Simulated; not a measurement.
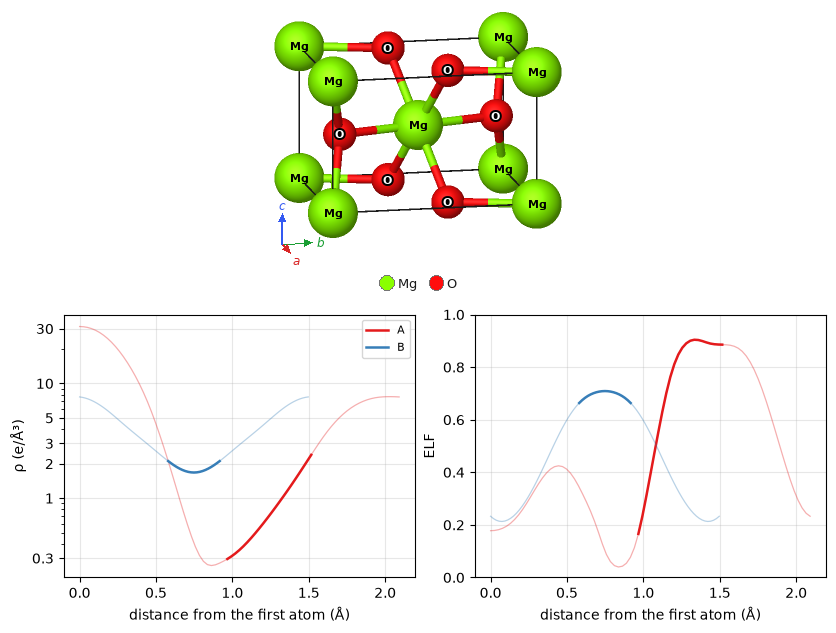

MgO2. Valence pseudo-density and electron localisation function along straight lines between neighbouring atoms. Thin, pale parts lie inside the atomic spheres. The structure is drawn too.

Space group Pnnm; a generated structure, not necessarily the stable one.

These are results of DFT PBE, scalar-relativistic, plane waves, PAW, not measurements.

In a PAW calculation such maps are meaningful between the atoms, not at the nuclei.

The calculation's input:

```
crystal:
  lattice:
    - [3.8567012628, 0.0, 0.0]
    - [0.0, 4.8876910978, 0.0]
    - [0.0, 0.0, 3.1672375938]
  atoms:
    - { symbol: Mg, position: [0.0, 0.0, 0.0] }
    - { symbol: Mg, position: [0.5, 0.5, 0.5] }
    - { symbol: O, position: [0.1566296544, 0.4096405349, 0.0] }
    - { symbol: O, position: [0.8433703456, 0.5903594651, 0.0] }
    - { symbol: O, position: [0.3433703456, 0.9096405349, 0.5] }
    - { symbol: O, position: [0.6566296544, 0.0903594651, 0.5] }
basis:
  ecutwfc: 420
kpoints:
  mp_grid: { grid: [6, 6, 8] }
  band_path:
    path:
      - [[0.0, 0.0, 0.0], [0.5, 0.0, 0.0], [0.5, 0.5, 0.0], [0.0, 0.5, 0.0], [0.0, 0.0, 0.0], [0.0, 0.0, 0.5], [0.5, 0.0, 0.5], [0.5, 0.5, 0.5], [0.0, 0.5, 0.5], [0.0, 0.0, 0.5]]
      - [[0.5, 0.0, 0.0], [0.5, 0.0, 0.5]]
      - [[0.0, 0.5, 0.0], [0.0, 0.5, 0.5]]
      - [[0.5, 0.5, 0.0], [0.5, 0.5, 0.5]]
    npoints: 14
hamiltonian:
  xc: pbe
scf:
  occupations: { method: gaussian, width: 0.02 }
  n_extra_bands: 15
output:
  forces: true
  stress: true
  eigenvalues: true
  populations: true
  dos: { projected: true, de: 0.02, nscf_kmesh: { grid: [9, 9, 12] } }
  bader: true
  write_density: true
  write_potential: true
  elf: true
  volumetric_format: npy
```

Run with:

```sh
dft run input.yaml --threads 1 --pin off --max-ram 2560MiB --backend cpu --events-out ev --progress --plain --runs-dir out
```

Below, planes, directions and counts refer to the conventional cell (a = 3.86 Å, b = 4.89 Å, c = 3.17 Å, α = 90.00°, β = 90.00°, γ = 90.00°).

**Which curve belongs to which contact (Mg–O and O–O)? The first atom named is at distance zero.**

Curve A: Mg–O (2.09 Å): the density is about 0.35 e/Å³ at the midpoint; the ELF peaks at about 0.90 in the valence shell of O, 0.8 Å from its nucleus, and is about 0.40 at the midpoint; a closed-shell, largely ionic contact. Curve B: O–O (1.50 Å): ρ is about 1.7 e/Å³ halfway; the ELF peaks at about 0.70 between the atoms.

Timing: the PBE single point behind this (6 atoms in its input) took 73 s (wall time) on one thread of Intel Xeon at 2.7 GHz, with a peak memory of 0.51 GiB. The host was shared with other jobs. The program was a development build.
